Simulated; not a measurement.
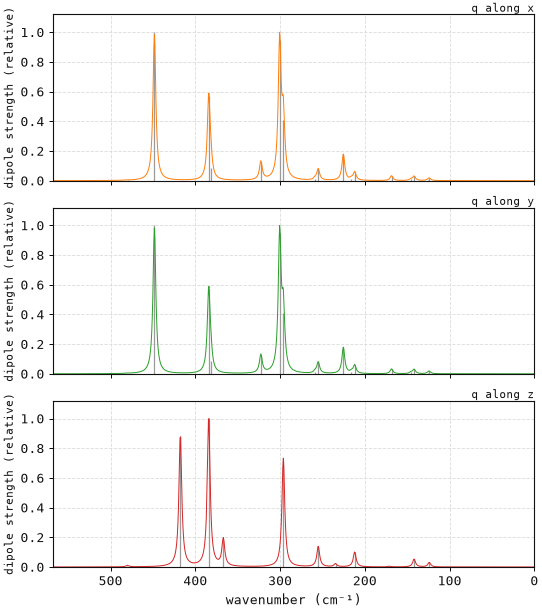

The plot gives the computed polar optical modes, transverse and longitudinal, for each direction of approach to the zone centre for LiCl, space group I-42m (No. 121) (cell built by us, not taken from a database). Lines are broadened by Lorentzians of 4 cm⁻¹ full width; each panel is scaled to its strongest line.

Structure:
```xyz
10
Lattice="-3.7522 3.7522 4.9097 3.7522 -3.7522 4.9097 3.7522 3.7522 -4.9097" Properties=species:S:1:pos:R:3 pbc="T T T"
Li    0.9664   -0.9664    2.9747
Li    2.7858    2.7858    1.9350
Li    0.0000    0.0000    0.0000
Li    0.9664    0.9664    6.8448
Li   -0.9664    0.9664    2.9747
Cl    1.1646    1.1646    1.7346
Cl   -1.1646    1.1646    8.0849
Cl    1.1646   -1.1646    8.0849
Cl    2.5877    2.5877   -3.1752
Cl    0.0000    0.0000    4.9097
```

Computed with an electronic-structure code: optical phonons of an insulator on the approach to the zone centre along x, y and z with the field of polar modes, imaginary frequencies are negative; plane waves with PAW datasets. Level: PBE, no spin polarisation.

| setting | value |
| --- | --- |
| wave cutoff | 420 eV |
| k mesh | 4×4×4 |
| occupations | fixed |
| pressure | 0 GPa |

**Where do the polar lines stronger than 2 % of the strongest lie for each direction?**

Along x the polar lines lie at 141.9, 168.5, 212.0, 225.4, 255.0, 296.2, 300.5, 322.7, 381.7, 384.2, 448.3 cm⁻¹; along y the polar lines lie at 141.9, 168.5, 212.0, 225.4, 255.0, 296.2, 300.5, 322.7, 381.7, 384.2, 448.3 cm⁻¹; along z the polar lines lie at 124.0, 141.9, 212.0, 234.6, 255.0, 296.2, 367.0, 384.2, 417.7 cm⁻¹.

The computed values:

```csv
at,frequency (cm⁻¹),degeneracy,dipole strength ((D/Å)²/amu)
x,40.0,1,0
x,40.0,1,0
x,43.6,1,0
x,86.3,1,0
x,124.0,1,0.293
x,126.0,1,0.053
x,131.4,1,0
x,141.9,1,0.511
x,145.7,1,0.158
x,162.2,1,0
x,167.2,1,0
x,168.5,1,0.566
x,206.9,1,0
x,212.0,1,0.965
x,215.9,1,0.199
x,225.4,1,3.05
x,255.0,1,1.31
x,258.9,1,0.197
x,296.2,1,7
x,300.5,1,16.1
x,315.1,1,0
x,322.7,1,2.14
x,381.7,1,1.47
x,384.2,1,9.66
x,448.3,1,17
x,450.5,1,0
x,479.8,1,0.036
y,40.0,1,0
y,40.0,1,0
y,43.6,1,0
y,86.3,1,0
y,124.0,1,0.293
y,126.0,1,0.053
y,131.4,1,0
y,141.9,1,0.511
y,145.7,1,0.158
y,162.2,1,0
y,167.2,1,0
y,168.5,1,0.566
y,206.9,1,0
y,212.0,1,0.965
y,215.9,1,0.199
y,225.4,1,3.05
y,255.0,1,1.31
y,258.9,1,0.197
y,296.2,1,7
y,300.5,1,16.1
y,315.1,1,0
y,322.7,1,2.14
y,381.7,1,1.47
y,384.2,1,9.66
y,448.3,1,17
y,450.5,1,0
y,479.8,1,0.036
z,40.0,2,0
z,43.6,1,0
z,86.3,1,0
z,124.0,2,0.586
z,131.4,1,0
z,141.9,2,1.02
```
(the first 60 of 74 rows)

Run time: the PBE phonon run behind this took 14 min (wall time) on one thread of Arm Neoverse N1, with a peak memory of 1.6 GiB. The command was `dft run input.yaml --threads 1 --pin off --max-ram 2560MiB --backend cpu --events-out ev --progress --plain --runs-dir out`. The host was shared with other jobs. The program was a development build.
